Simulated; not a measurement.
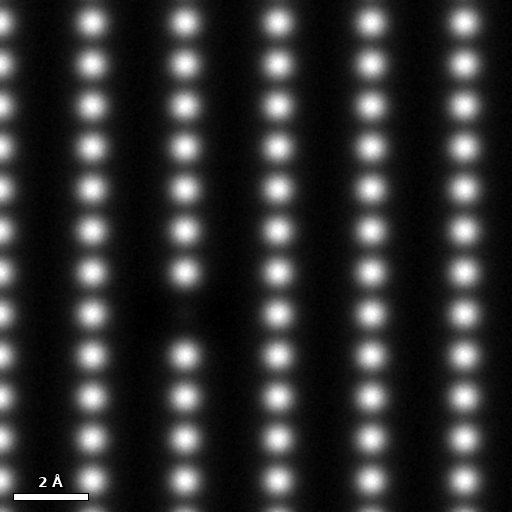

Dark-field STEM-like image of LaO (Fm-3m, No. 225) along [210]. Simulation: incoherent imaging, intensity Z^1.7 per atom, probe width 0.57 Å, thin sample. The probe carries 25 % of its weight in a tail 2.5 times as wide. The display is stretched by a gamma of 0.8; percentages refer to the linear signal. Shot noise was added.

The sample is 1 repeat (11.4 Å) thick. One point defect was put into the perfect crystal, without relaxing the atoms around it. Brightness is counted from the darkest point of the image. Host structure: coordinates from a relaxation (final pressure about 5 GPa) with the program, DFT, PAW plane waves, r2scan; the starting structure was generated, so it need not be a known form of this composition.

Question: Where is the defect (in Å from the left and the top edge), and what does its contrast suggest?

Answer: At about 5 Å from the left and 9 Å from the top. The column has all but vanished there, which points to a vacancy or a much lighter atom. The column holds 2 atoms (La + O) through the sample, and one La atom is missing, so its peak vanishes.

Time and hardware: the run behind this (2 atoms in its input) took 15 s of wall time on 2 threads of Intel Xeon Platinum 8375C (Ice Lake). Launch command: `dft run input.yaml --threads 2 --pin off --max-ram 3584MiB --backend cpu --events-out ev --progress --plain --runs-dir out`. The host was shared, and the program was a development build.
